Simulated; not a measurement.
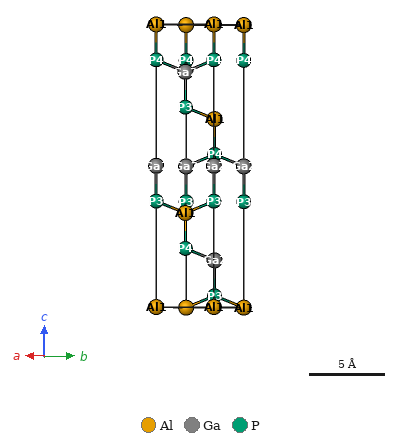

Fig. 1: The structure as given in the input (ball-and-stick view of the cell 3 times as large as that of the calculation, set on its symmetry axes, seen at an oblique angle; atoms are numbered from 1 in the order of the input).

# Single-point calculation of AlGaP₂

System: AlGaP₂ (R3m, 4 atoms in the cell).
Method: DFT, hse6, plane waves, PAW.

The structure was built on a prototype by a generator; it need not be a known phase. The geometry comes from this level: r2SCAN.

### The input
```yaml
crystal:
  lattice:
    - [1.9325469488, 1.1157565011, 6.3113310465]
    - [-1.9325469488, 1.1157565011, 6.3113310465]
    - [0.0, -2.2315130022, 6.3113310465]
  atoms:
    - { symbol: Al, position: [1.0001862368, 0.0001862368, 0.0001862368] }
    - { symbol: Ga, position: [0.4998881689, 0.4998881689, 0.4998881689] }
    - { symbol: P, position: [0.3749047532, 0.3749047532, 0.3749047532] }
    - { symbol: P, position: [0.8750208411, 0.8750208411, 0.8750208411] }
kpoints:
  mp_grid: { grid: [6, 6, 6] }
hamiltonian:
  xc: hse6
scf:
  occupations: { method: fixed }
  n_extra_bands: 5
output:
  forces: true
  stress: true
  eigenvalues: true
```

Run as:
```bash
dft run input.yaml --threads 4 --pin off --max-ram 3686MiB --backend cpu --events-out ev --progress --plain --runs-dir out
```

### What the program printed
```
Error: YAML parse error: error: line 14 column 7: hamiltonian.xc: unknown variant `hse6`, expected one of `lda`, `lda-pw`, `pw92`, `pbe`, `pbesol`, `rpbe`, `revpbe`, `blyp`, `pbe0`, `revpbe0`, `b3lyp`, `b3lyp5`, `hse06`, `wpbeh`, `hiss`, `lc_wpbe`, `cam_b3lyp`, `hf`, `r2scan`, `r2scanh`, `r2scan0`, `r2scan50`
  --> <input>:14:7
   |
12 |   mp_grid: { grid: [6, 6, 6] }
13 | hamiltonian:
14 |   xc: hse6
   |       ^ hamiltonian.xc: unknown variant `hse6`, expected one of `lda`, `lda-pw`, `pw92`, `pbe`, `pbesol`, `rpbe`, `revpbe`, `blyp`, `pbe0`, `revpbe0`, `b3lyp`, `b3lyp5`, `hse06`, `wpbeh`, `hiss`, `lc_wpbe`, `cam_b3lyp`, `hf`, `r2scan`, `r2scanh`, `r2scan0`, `r2scan50`
15 | scf:
16 |   occupations: { method: fixed }
   |
```

### Outcome

- outcome: refused by the program
- space group (tolerance 0.01 Å): R3m (160)
- hardware: 4 CPU threads, shared host

Some settings of this run were drawn to be unusual or wrong. The program refused the input: “YAML parse error: error: line 14 column 7: hamiltonian.xc: unknown variant `hse6`, expected one of `lda`, `lda-pw`, `pw92`, `pbe`, `pbesol`, `rpbe`, `revpbe`, `blyp`, `pbe0`, `revpbe0`, `b3lyp`, `b3lyp5`, `hse06`, `wpbeh`, `hiss`, `lc_wpbe`, `cam_b3lyp`, `hf`, `r2scan`, `r2scanh`, `r2scan0`, `r2scan50` --> …”

The run behind this (4 atoms in its input) lasted 0.03 s of wall time on 4 threads (processor not recorded). The program was a development build.
